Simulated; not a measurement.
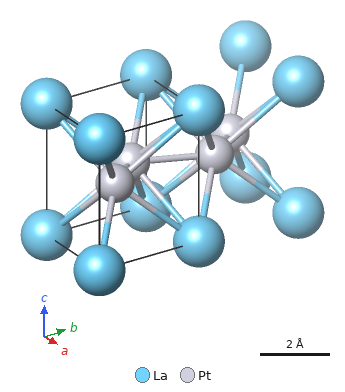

This is the input geometry for a relaxation of solid LaPt₂ (a generated structure, set up in P6/mmm). A ball-and-stick model of the cell of the calculation, repeated 1 × 2 × 1 with one cell outlined, seen slightly off an axis.

All numbers below come from DFT PBE, scalar-relativistic, plane waves, PAW.

Input file:
```yaml
crystal:
  lattice:
    - [4.515011636, 0.0, 0.0]
    - [-2.257505818, 3.9101147752, 0.0]
    - [0.0, 0.0, 3.9524090341]
  atoms:
    - { symbol: La, position: [0.0, 0.0, 0.0] }
    - { symbol: Pt, position: [0.6666666667, 0.3333333333, 0.5] }
    - { symbol: Pt, position: [0.3333333333, 0.6666666667, 0.5] }
basis:
  ecutwfc: 420
kpoints:
  mp_grid: { grid: [12, 12, 12] }
hamiltonian:
  xc: pbe
scf:
  occupations: { method: gaussian, width: 0.1 }
output:
  forces: true
  stress: true
  eigenvalues: true
  write_density: true
  write_potential: true
  elf: true
  volumetric_format: npy
relax:
  adjacent_minimum: "off"
  f_tol: 0.01
  max_steps: 80
  cell: { stress_tol: 0.05 }
```

Run as
```bash
dft run input.yaml --threads 1 --pin off --max-ram 2048MiB --backend cpu --events-out ev --progress --plain --runs-dir out
```

What does the optimiser find from here?

No atom moves by more than 0.005 Å relative to the cell. The drawn cell changes as follows: a = b 4.515 → 4.508 Å (−0.2 %), c 3.952 → 3.973 Å (+0.5 %); the volume changes by +0.2 %. Among the contacts that change: Pt2–Pt3 2.607 → 2.602 Å. The space group stays P6/mmm (No. 191). After 2 accepted moves (3 points after the start) the energy has fallen by 0.4 meV per cell of the calculation. All forces vanish by symmetry, so only the cell relaxes. Pressure: −0.01 GPa at the start and −0.01 GPa at the end. At 1 point the geometry stayed and the basis and grid were re-selected for the new cell (energy shift of less than 0.05 meV per cell of the calculation at most each time).

History of the run:

```
step  E − E(0), meV/atom  pressure, GPa  volume, Å³/atom                      note
   0                0.00          -0.01           23.259                          
   1               -0.12           0.00           23.291                          
   2               -0.12          -0.01           23.301                          
   3               -0.12          -0.01           23.301  same geometry, new basis
```

The structure at the end:

```xyz
3
Lattice="4.5076 0.0000 0.0000 -2.2538 3.9037 0.0000 0.0000 0.0000 3.9727" Properties=species:S:1:pos:R:3 pbc="T T T"
La    0.0000    0.0000    0.0000
Pt    2.2538    1.3012    1.9864
Pt    0.0000    2.6025    1.9864
```

Cost: the PBE cell relaxation behind this (3 atoms in its input) needed 32 s of wall time on one thread of Intel Xeon 6975P-C (Granite Rapids), with a peak memory of 0.55 GiB. The host was shared with other jobs. The program was a development build.
